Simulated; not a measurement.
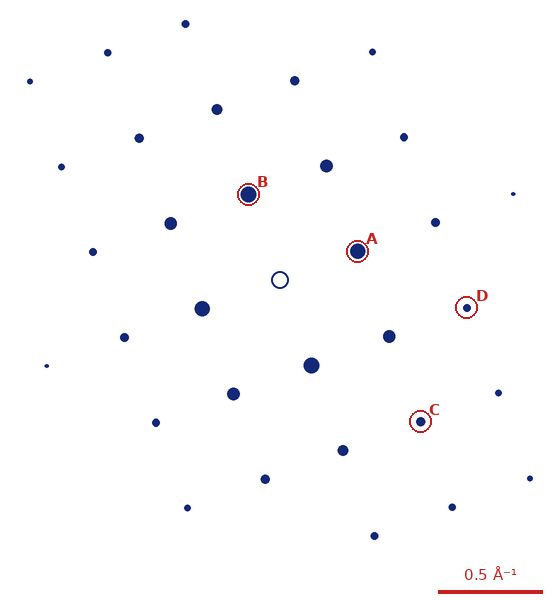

Kinematic zone-axis pattern, calculated for 200 keV electrons with B = 0.8 Å². The zone axis points towards the electron source and the pattern is seen from the source side.

Crystal: Bi, space group Cmce (No. 64), a = 4.56 Å, b = 12.80 Å, c = 5.00 Å. Structure: coordinates from a relaxation with DFT PBE, scalar-relativistic, plane waves, PAW; the starting structure was generated, so it need not be a known form of this composition.

```tsv
atom	site	symmetry	x	y	z
Bi	8f	m..	0.0000	0.8807	0.9598
```

Spot A is indexed 0 0 -2 and spot B -2 0 0.

What are the indices of the remaining marked spots?

C = A − 2B = 4 0 -2 (d = 1.038 Å). D = 2A − B = 2 0 -4 (d = 1.097 Å).

Give [uvw].

The cross product of A and B is parallel to [010]; every spot obeys hu + kv + lw = 0.

What are the spacings of A and B and the angle between them?

d(A) = 2.502 Å, d(B) = 2.281 Å, and the angle is 90.0°.

Time and hardware: the PBE cell relaxation behind this (4 atoms in its input) needed 2.2 min of wall time on one thread (processor not recorded). The program was a development build.
